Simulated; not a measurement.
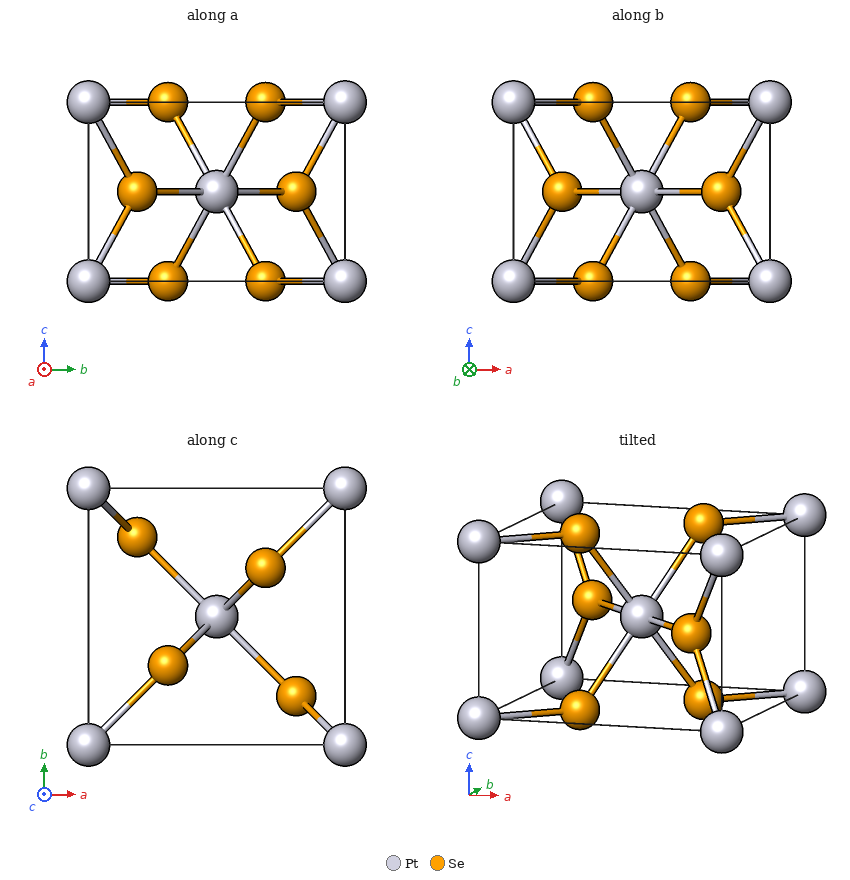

The image is a ball-and-stick drawing of a crystal, viewed along the a axis, along the b axis, along the c axis and slightly off an axis. The conventional unit cell is drawn as a box.

Lattice parameters: a = 5.695 Å, b = 5.695 Å, c = 3.974 Å, α = 90.00°, β = 90.00°, γ = 90.00°. Put a along x and b in the xy plane.

### Transcribe the picture into a POSCAR file, with free fractional coordinates to two decimals.

```
Pt Se
1.0
     5.695    0.000    0.000
     0.000    5.695    0.000
     0.000    0.000    3.974
Pt Se
2 4
Direct
  0.00 0.00 0.00
  0.50 0.50 0.50
  0.31 0.31 0.00
  0.19 0.81 0.50
  0.81 0.19 0.50
  0.69 0.69 0.00
```

It goes back to a structure type filled with these elements by a generator (whether the compound takes this form wasn't checked). It is drawn as it came out of a relaxation with DFT, PBEsol, plane waves, PAW.
